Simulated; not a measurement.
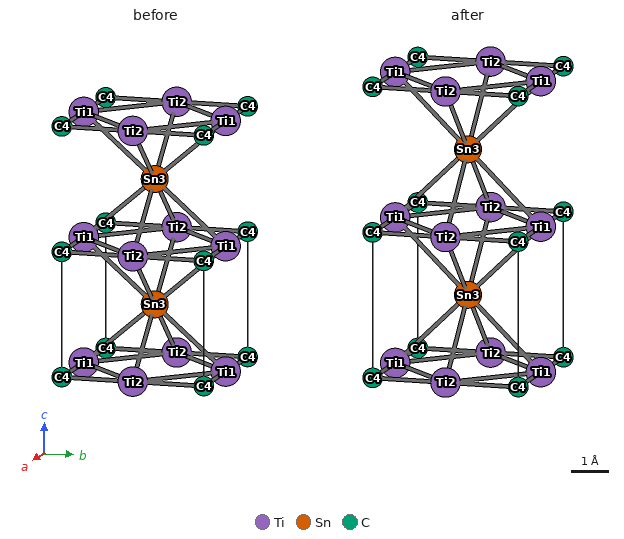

The structure of crystalline Ti2SnC (built on the CaFeO2 type) (coarse preliminary run) before (left) and after (right) a relaxation, at one scale.

Style: ball-and-stick. Shown: the cell of the calculation, repeated 1 × 1 × 2 with one cell outlined, slightly off an axis.

Case: CaFeO2 type (P4/mmm, No. 123).

Level of theory: DFT PBE, scalar-relativistic, plane waves, PAW.

Input file:
```yaml
crystal:
  lattice:
    - [4.0588964513, 0.0, 0.0]
    - [0.0, 4.0588964513, 0.0]
    - [0.0, 0.0, 3.4992580256]
  atoms:
    - { symbol: Ti, position: [0.5, 0.0, 0.0] }
    - { symbol: Ti, position: [0.0, 0.5, 0.0] }
    - { symbol: Sn, position: [0.5, 0.5, 0.5] }
    - { symbol: C, position: [0.0, 0.0, 0.0] }
basis:
  ecutwfc: 420
kpoints:
  mp_grid: { grid: [4, 4, 6] }
hamiltonian:
  xc: pbe
scf:
  occupations: { method: gaussian, width: 0.1 }
  lower_state_search: "off"
output:
  forces: true
  stress: true
  eigenvalues: true
relax:
  adjacent_minimum: "off"
  f_tol: 0.04
  max_steps: 70
  cell: { stress_tol: 0.4 }
```

Command:
```bash
dft run input.yaml --threads 1 --pin off --max-ram 2560MiB --backend cpu --events-out ev --progress --plain --runs-dir out
```

Q: What changed between the two?

A: No atom moves by more than 0.005 Å relative to the cell. Cell: a = b 4.059 → 4.165 Å (+2.6 %), c 3.499 → 4.062 Å (+16.1 %). Volume +22.2 %. Near-neighbour distances that change, for instance: Ti1–Sn3 2.680 → 2.909 Å, Ti1–Ti2 2.870 → 2.945 Å, Ti1–C4 2.029 → 2.082 Å. The space group stays P4/mmm (No. 123). The energy falls by 1.075 eV per cell of the calculation in 5 accepted moves (7 points after the start). All forces vanish by symmetry, so only the cell relaxes. Pressure: 28.92 GPa at the start and 0.18 GPa at the end. At 2 points the geometry stayed and the basis and grid were re-selected for the new cell (energy shift of 34.8 meV per cell of the calculation at most each time). Cost: 48 s on 1 thread of AMD EPYC (Zen 3), with other jobs on the host, peak memory 0.4 GiB.

Limits of the set-up: the k-point mesh may be coarse for a cell with partly filled bands.
